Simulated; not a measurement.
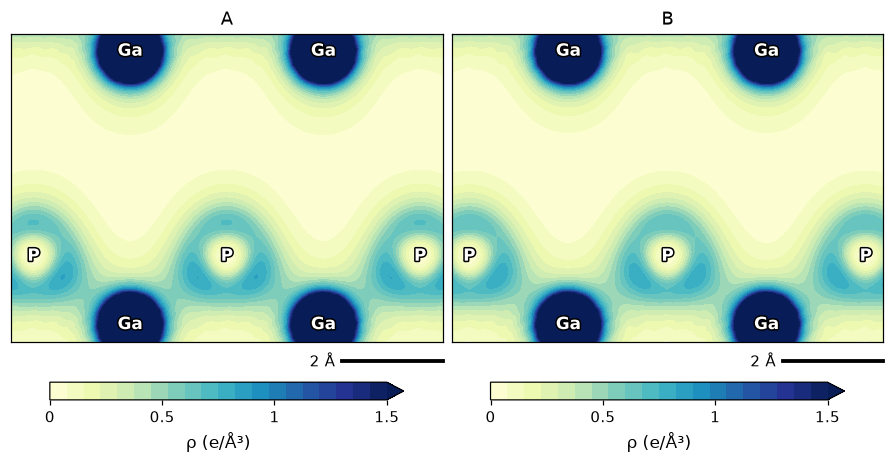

GaP. The valence pseudo-density of two cells that differ in size and shape, on the (101̄) plane of each (indices in the axes of the calculation cell), at one length scale and on one colour scale: B has 21.3 Å³ an atom and A 20.2.

Theory: DFT, r2SCAN, plane waves, PAW.

In a PAW calculation such maps are meaningful between the atoms, not at the nuclei.

> What changes from the larger cell to the smaller?

From the larger cell to the smaller, Ga–P goes from 2.40 to 2.36 Å, and the density at its midpoint from 0.53 to 0.56 e/Å³; the pressure goes from −3.9 to 0.0 GPa; the Kohn–Sham gap goes from 1.7 eV to 1.8 eV.

Of two timed runs behind this (r2SCAN single point), the shorter needed 3.3 s of wall time and the longer 4.9 s, on 4 threads of Intel Xeon at 2.5 GHz (Skylake/Cascade Lake). Shared hosts; development build.
